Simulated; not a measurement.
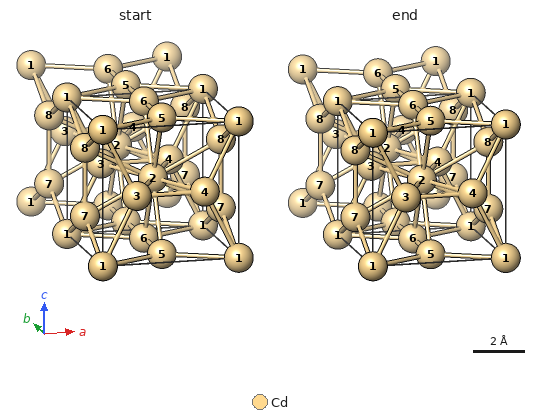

The structure of a crystal of Cd (a generated structure, set up in Pm-3n) before (left) and after (right) a relaxation, at one scale.

Style: ball-and-stick. Shown: the cell of the calculation, repeated 1 × 2 × 1 with one cell outlined, slightly off an axis.

Phase: A15.

All numbers below come from DFT, LDA (PW92), plane waves (420 eV) with PAW, scalar-relativistic.

Input
```yaml
crystal:
  lattice:
    - [5.5686472891, 0.0, 0.0]
    - [0.0, 5.5686472891, 0.0]
    - [0.0, 0.0, 5.5686472891]
  atoms:
    - { symbol: Cd, position: [0.0, 0.0, 0.0] }
    - { symbol: Cd, position: [0.5, 0.5, 0.5] }
    - { symbol: Cd, position: [0.25, 0.0, 0.5] }
    - { symbol: Cd, position: [0.75, 0.0, 0.5] }
    - { symbol: Cd, position: [0.5, 0.25, 0.0] }
    - { symbol: Cd, position: [0.5, 0.75, 0.0] }
    - { symbol: Cd, position: [0.0, 0.5, 0.25] }
    - { symbol: Cd, position: [0.0, 0.5, 0.75] }
hamiltonian:
  xc: lda
  pseudopotentials:
    kind: paw
    paw:
      Cd: "pseudopotentials/Cd.paw"
basis:
  ecutwfc: 420
  fft_grid_basis: typed
kpoints:
  mp_grid: { grid: [5, 5, 5], shift: [0, 0, 0] }
magnetization:
  spin_polarized: false
scf:
  occupations: { method: fermi_dirac, width: 0.1 }
relax:
  max_steps: 60
  f_tol: 0.01
  cell: {}
```

Q: Summarise the run.

A: The atoms keep their places relative to the cell (all moves are under 0.005 Å). Cell: a = b = c 5.569 → 5.448 Å (−2.2 %). Volume −6.4 %. Near-neighbour distances that change, for instance: Cd1–Cd3 3.113 → 3.046 Å, Cd3–Cd4 2.784 → 2.724 Å. The space group stays Pm-3n (No. 223). After 3 accepted moves (4 points after the start) the energy has fallen by 16.7 meV per atom. All forces vanish by symmetry, so only the cell relaxes. The pressure goes from −3.60 to 0.00 GPa. At 1 point the geometry stayed and the basis and grid were re-selected for the new cell (energy shift of 0.3 meV per atom at most each time). The program noted that a PAW file was made for another functional than the run's.

Run time: the run behind this (8 atoms in its input) took 30 s (wall time) on 2 threads (processor not recorded). The program was a development build.
